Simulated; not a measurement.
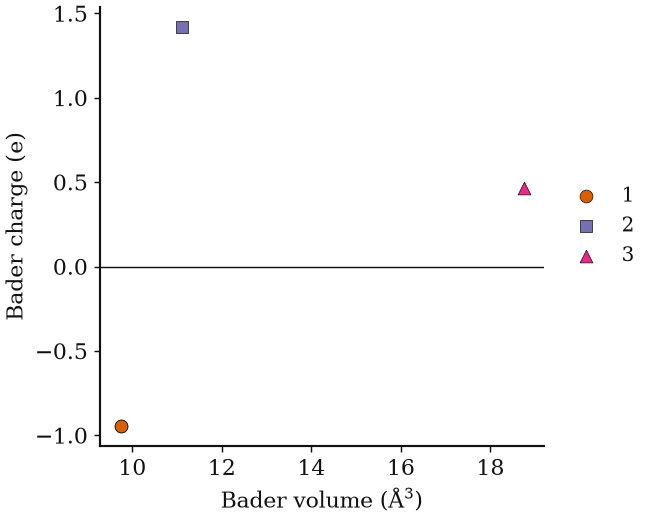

Bader charges of the atoms (positive: electrons lost), against the volumes of their basins.

The material is AgRhO₂, space group R-3m, 4 atoms in the cell.

DFT with r2SCAN, PAW plane waves, no spin polarisation, 10×10×10 k mesh, 500 eV cutoff, Fermi-Dirac smearing of 0.1 eV.

**Which number is which element?**

1 is O; 2 is Rh; 3 is Ag. The Bader charges are Rh +1.42 e, Ag +0.46 e and O −0.94 e.

The structure was built from a prototype or by substitution, so it need not be a known phase. The atoms aren't at rest in this cell (largest force 1.5 eV/Å), so the relaxed material can differ. The cell is at 10 GPa in this functional.

The run behind this (4 atoms in its input) took 26 s on one thread (processor not recorded). The program was a development build.
